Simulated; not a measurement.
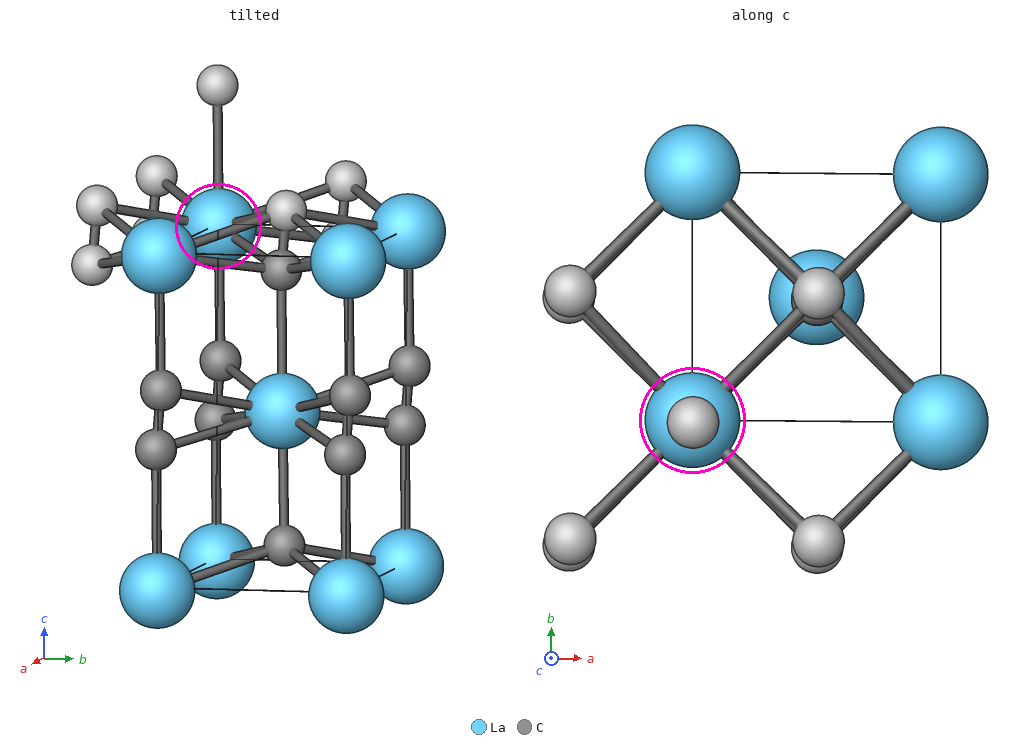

The image is a ball-and-stick drawing of a crystal, viewed slightly off an axis and along the c axis. The lines enclose the drawn cell (a repeat of the simulation cell); boundary atoms appear with their images. The neighbours of the ringed atom that lie outside the box are added in fainter colours.

The box has a = 3.93 Å, b = 3.92 Å, c = 6.70 Å, α = 88.86°, β = 91.03°, γ = 90.53°.

Pairs joined by sticks: C–C up to 1.76 Å, C–La up to 3.45 Å (cut-off distances).

Question: Read off the composition.

Answer: LaC2. The cell holds 2 La, 4 C, counting shared atoms by their share.

Question: What element is marked by the ring, and how is it coordinated?

Answer: It is a lanthanum atom, bonded to ten C at about 2.7 to 2.9 Å.

Question: What is the coordination of C?

Answer: Five La and one C (about 2.7 to 2.9 Å to La, 1.2 Å to C).

Question: How do the bonded atoms link up through the crystal?

Answer: The bonds build a three-dimensional framework.

The initial geometry was a structure type known for this compound. The cell was then strained or its atoms displaced on purpose. It went into a calculation with the program.

At this level of theory the cell isn't at rest (compressed, at 8 GPa and force components up to 8.0 eV/Å), so its distances can differ from those at equilibrium, the more so the softer the solid.

A run of the PBE single point behind this (3 atoms in its input) took 32 s of wall time on 2 threads of Intel Xeon Platinum 8175M (Skylake/Cascade Lake), with a peak memory of 1 GiB. The command was `dft run input.yaml --threads 2 --pin off --max-ram 3072MiB --backend cpu --events-out ev --progress --plain --runs-dir out`. The host was shared with other jobs. The program was a development build.
